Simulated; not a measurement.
Cs₂HgF₄

```xyz
7
Lattice="7.0668 0.0000 0.0000 0.0000 7.0668 0.0000 0.0000 0.0000 3.4884" Properties=species:S:1:pos:R:3 pbc="T T T"
Cs    0.0000    3.5334    0.0000
Cs    3.5334    0.0000    0.0000
Hg    0.0000    0.0000    0.0000
F     1.3242    5.7427    1.2694
F     5.7427    5.7427    2.2190
F     1.3242    1.3242    2.2190
F     5.7427    1.3242    1.2694
```

Space group P-42m; a cell that goes back to a database of computed crystals (as listed there, or changed since), not necessarily the ambient phase; started from the Cu2WS4-111 prototype, which need not be the ambient phase.

The calculation used an electronic-structure code, DFT, r2SCAN+rVV10, plane waves, PAW.

Core electrons are frozen (PAW), and the valence fields are smoothed inside the atomic spheres.

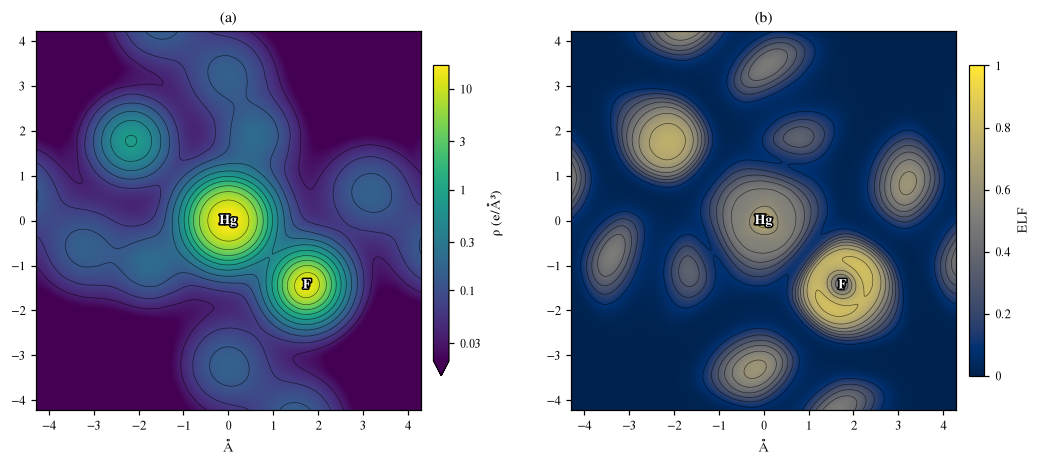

Figure 1. (a) valence pseudo-density; (b) ELF on the (111) plane of the conventional cell.

Q: Describe what can be read from this map.

A:
- The section cuts through Hg and F sites.
- Atoms just off the plane (F, 0.7 Å away) can leave unmarked features too.
- Hg–F (2.26 Å): ρ at the midpoint is about 0.48 e/Å³; the ELF is about 0.10 at the midpoint; no localised pair shows between them.
- The density dies away to nearly zero in the voids.
- The features right at Hg lie inside the PAW spheres, where the map follows smoothed inner orbitals and isn't to be read closely.

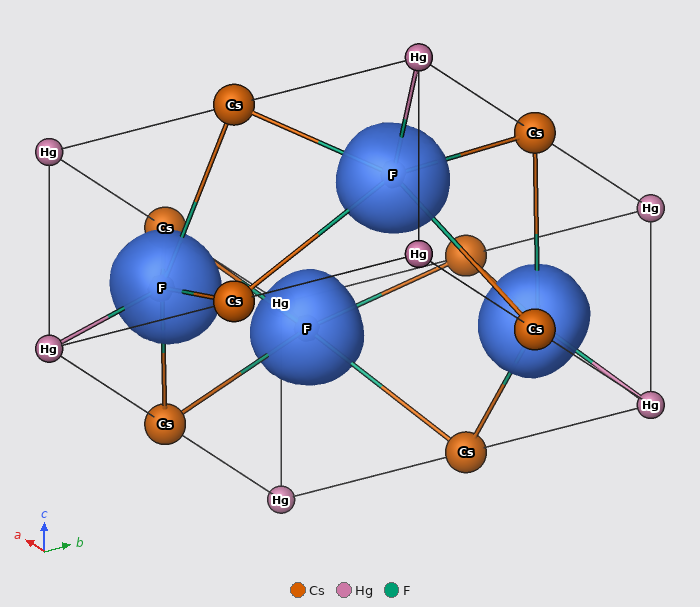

Figure 2. Isosurface of the ELF at 0.6 (blue), seen at an oblique angle. Only the valence region is drawn (cores and ρ < 0.01 e/Å³ removed). Sticks mark near contacts.

Q: What do the ELF domains correspond to?

A: The ELF exceeds this value in four regions wrapped around F (the valence shell of each), counted in one cell of 7 atoms. Regions shared between cells count once.


 Cs–F (2.87 Å): the ELF is about 0.15 at the midpoint and 0.05 at its lowest between the atoms (a largely ionic contact).

Q: Does the calculation give a band gap?

A: It is gapped, with a Kohn–Sham gap of 3.5 eV at the computed k-points (the band edges may lie off the mesh, which would make the gap smaller).

Timing: the r2SCAN+rVV10 single point behind this (7 atoms in its input) took 16 s on 4 threads of Arm Neoverse V2, with a peak memory of 0.96 GiB. The command was `dft run input.yaml --threads 4 --pin off --max-ram 4608MiB --backend cpu --events-out ev --progress --plain --runs-dir out`. The host was shared, and the program was a development build.
